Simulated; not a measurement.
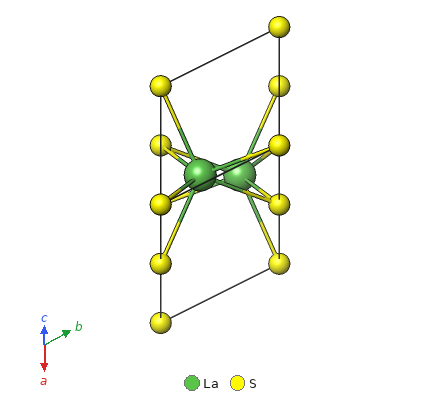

LaS (P6_3/mmc, No. 194): the end point of a relaxation at fixed volume with DFT PBEsol, scalar-relativistic, plane waves, PAW; the starting structure was generated, so it need not be a known form of this composition.

```xyz
4
Lattice="4.0678 0.0000 0.0000 -2.0339 3.5228 0.0000 0.0000 0.0000 7.0046" Properties=species:S:1:pos:R:3 pbc="T T T"
La    0.0000    2.3486    1.7512
La    2.0339    1.1743    5.2535
S     0.0000    0.0000    0.0000
S     0.0000    0.0000    3.5023
```

What will a HAADF-like image along [101] show? Simulation: incoherent imaging, intensity Z^1.7 per atom, probe width 0.64 Å, thin sample. The probe carries 15 % of its weight in a tail 2.5 times as wide. Shot noise was added.

The columns repeat on a centred rectangular net of 3.52 × 7.05 Å (plane group c2mm). The brightest columns hold 1 La per repeat; in falling brightness follow 1 S (about 10 %). Brightness is counted from the darkest point of the image. The shortest distance between visible columns is 1.17 Å in projection (between La columns). Along the beam the structure repeats every 8.10 Å.

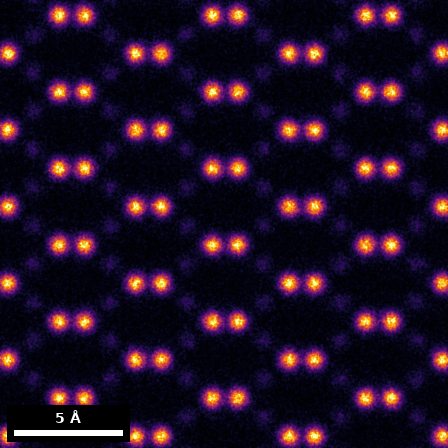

The simulated image.

Cost: the PBEsol fixed-volume relaxation behind this (4 atoms in its input) took 6.6 s (wall time) on 4 threads of Arm Neoverse N1. The command was `dft run input.yaml --threads 4 --pin off --max-ram 4096MiB --backend cpu --events-out ev --progress --plain --runs-dir out`. The host was shared with other jobs. The program was a development build.
